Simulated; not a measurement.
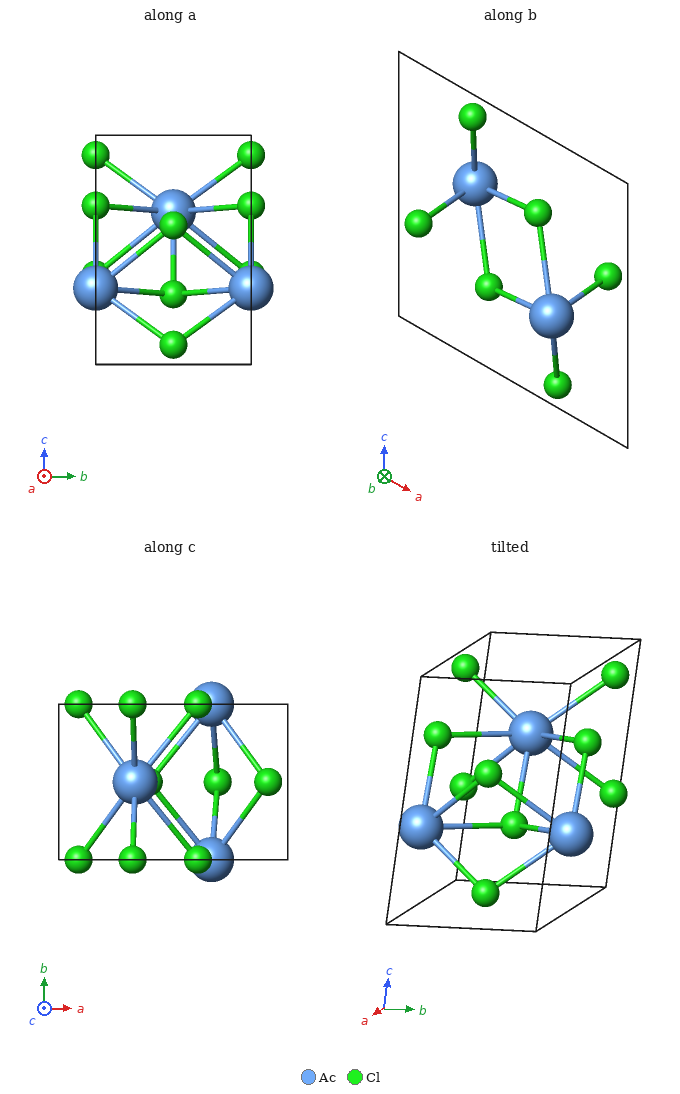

Drawn in the ball-and-stick manner and seen along the a axis, along the b axis, along the c axis and slightly off an axis. The lines enclose the conventional unit cell; boundary atoms appear with their images.

Lattice parameters: a = 7.7700 Å, b = 4.5647 Å, c = 7.7700 Å, α = 90.000°, β = 120.000°, γ = 90.000°.

Express the structure as a CIF in P1 with every atom of the cell, with free fractional coordinates to two decimals.

Answer.
```cif
data_structure
_symmetry_space_group_name_H-M 'P 1'
_symmetry_Int_Tables_number 1
_cell_length_a 7.7700
_cell_length_b 4.5647
_cell_length_c 7.7700
_cell_angle_alpha 90.000
_cell_angle_beta 120.000
_cell_angle_gamma 90.000
_cell_volume 238.66
loop_
_atom_site_label
_atom_site_type_symbol
_atom_site_fract_x
_atom_site_fract_y
_atom_site_fract_z
_atom_site_occupancy
Ac1 Ac 0.3333 0.50 0.6667 1
Ac2 Ac 0.6667 0.00 0.3333 1
Cl1 Cl 0.39 0.50 0.31 1
Cl2 Cl 0.69 0.50 0.09 1
Cl3 Cl 0.91 0.50 0.61 1
Cl4 Cl 0.61 0.00 0.69 1
Cl5 Cl 0.32 0.00 0.91 1
Cl6 Cl 0.09 0.00 0.39 1
```

Provenance: a structure type known for this compound. The cell was then strained or its atoms displaced on purpose. An electronic-structure calculation with the program was run on it.

Cost: the PBE single point with spin-orbit coupling behind this (8 atoms in its input) took 58 s on 8 threads (processor not recorded). The program was a development build.
